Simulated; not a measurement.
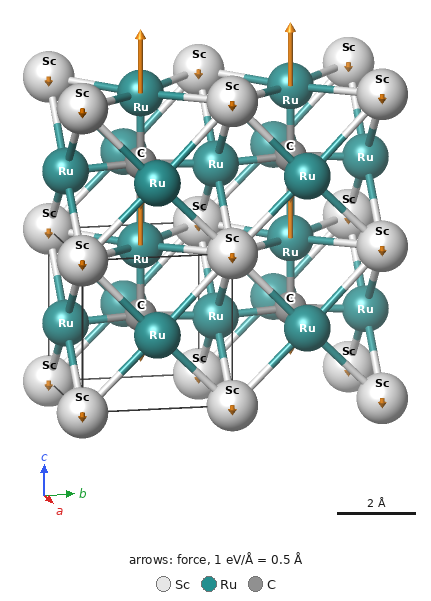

Starting geometry of solid ScRu3C (built on the tetragonal perovskite_99 type) (coarse preliminary run) with the computed forces as orange arrows. Style: ball-and-stick. Shown: the cell of the calculation, repeated 1 × 2 × 2 with one cell outlined, slightly off an axis.

Case: tetragonal perovskite type (P4mm, No. 99).

Computed with DFT PBE, scalar-relativistic, plane waves, PAW. (plane-wave cutoff 420 eV; k-point mesh 4 × 4 × 4; occupations gaussian; smearing width 0.1 eV; no spin polarisation; cell and atoms relaxed; force threshold 0.04 eV/Å; at most 70 steps)

Is this structure relaxed? If not, where do the atoms go?

Answer. It isn't relaxed: the largest force vector, on a Ru atom, is 3.35 eV/Å. The atoms end up moving mostly along the starting forces (cosine between the two patterns 0.89). The largest move relative to the cell is that of the C atom, 0.092 Å along −c. Largest moves by element: C 0.092 Å, Ru 0.071 Å, Sc 0.034 Å. Cell: a = b 3.945 → 4.072 Å (+3.2 %), c 3.994 → 4.079 Å (+2.1 %). Volume +8.8 %. Among the contacts that change: C–Ru 1.837 → 2.039 Å, C–Ru 2.157 → 2.040 Å, Ru–Sc 2.765 → 2.882 Å, Ru–Ru 2.779 → 2.883 Å. Bond angles that change, for instance: C–Ru–C 173.0° → 179.8°, Ru–C–Ru 173.0° → 179.8°, Sc–Ru–Sc 175.9° → 179.9°. The space group (tolerance 0.01 Å) goes from P4mm (No. 99) to Pm-3m (No. 221). Over 3 accepted moves (4 points after the start) the energy falls by 121 meV per atom. The largest force component goes from 3.4 to 0.01 eV/Å. Pressure: 26.22 GPa at the start and 0.04 GPa at the end. The SCF was repeated once at an unchanged geometry on a basis and grid sized afresh for the cell, which shifted the energy by 1.3 meV per atom at most. The run took 29 s on 1 thread of Intel(R) Xeon(R) Processor @ 2.70GHz, on a shared host, peak memory 0.37 GiB.

Limits of the set-up: the k-point mesh is coarse for a cell with partly filled bands.
